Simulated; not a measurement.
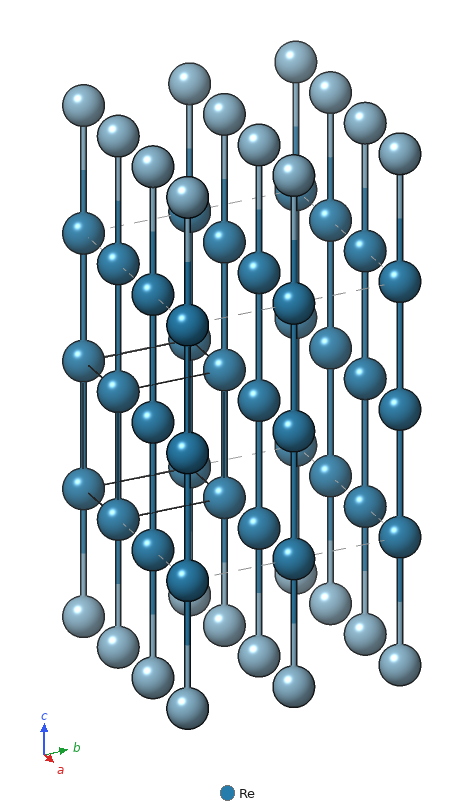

This ball-and-stick model is shown slightly off an axis. Shown are 3×2×2 repeats of the conventional unit cell, one of them outlined in solid lines. Outside the box, the atoms bonded to those within are drawn, in fainter colours.

- The element is rhenium.
- Its lattice is primitive hexagonal, its space group P6/mmm (No. 191).
- The structure is of the kind named simple hexagonal.
- The cell holds one atom.
- With the cut-offs used for the sticks, the coordination is Re 2. Some metal-metal contacts may not be counted.

It goes back to a textbook structure type filled with this element (whether it is the usual form wasn't checked). It is drawn as it came out of a relaxation with the program, DFT PBEsol, scalar-relativistic, plane waves, PAW.

Time and hardware: the PBEsol cell relaxation behind this took 25 s (wall time) on one thread (processor not recorded). The program was a development build.
